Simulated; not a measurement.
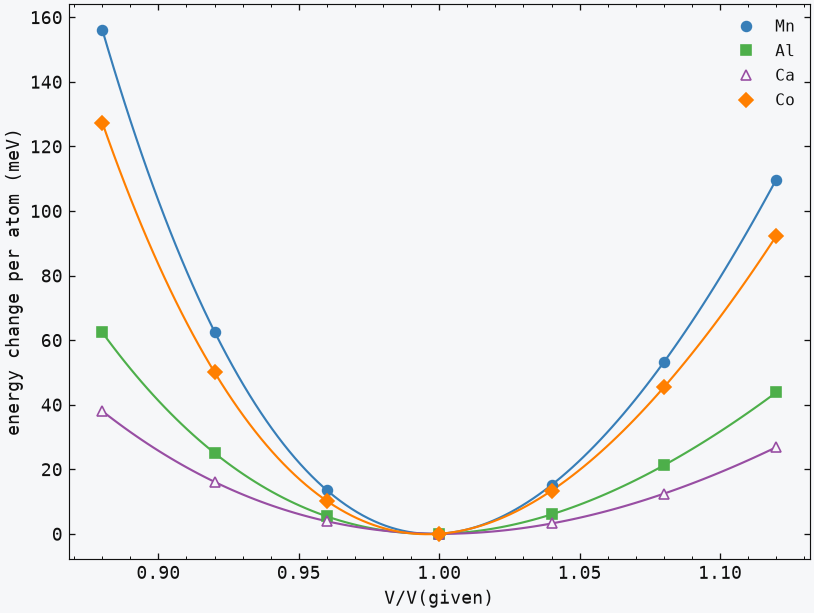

Computed with an electronic-structure code: plane-wave DFT, scalar-relativistic PAW made under PBE with cores redone for the functional, no dispersion; the given relaxed cell is scaled uniformly, energy at zero smearing counts from the unscaled cell, pressure at the given Fermi-Dirac smearing is positive in compression. Level: RPBE, no spin polarisation.

```json
{"setting": "wave cutoff", "value": "420 eV"}
{"setting": "smearing width", "value": "0.1 eV"}
```

Caption: Energy change per atom against V/V(given), with one curve for each element, for Al, Ca, Co and Mn (all in space group Im-3m (No. 229)).

Settings that differ: Mn: k mesh 18×18×18; Al: k mesh 15×15×15; Ca: k mesh 11×11×11; Co: k mesh 18×18×18; V(given) differs: Mn 11.03 Å³/atom, Al 17.27 Å³/atom, Ca 44.46 Å³/atom, Co 10.84 Å³/atom.

The fitted equilibrium volumes, smallest first, are Co 10.80, Mn 11.00, Al 17.23, Ca 44.50 Å³/atom. The fitted bulk moduli, smallest first, are Ca 16, Al 67, Co 221, Mn 261 GPa.

Keep in mind: held non-magnetic: a magnetic state may lie lower (Mn, Co).

Timing: 28 timed runs behind this (RPBE equation of state) needed 0.43 to 2.1 s of wall time each (median 0.85 s), on 2 threads of Arm Neoverse V1 (where recorded). Some hosts were shared with other jobs. The program was a development build.
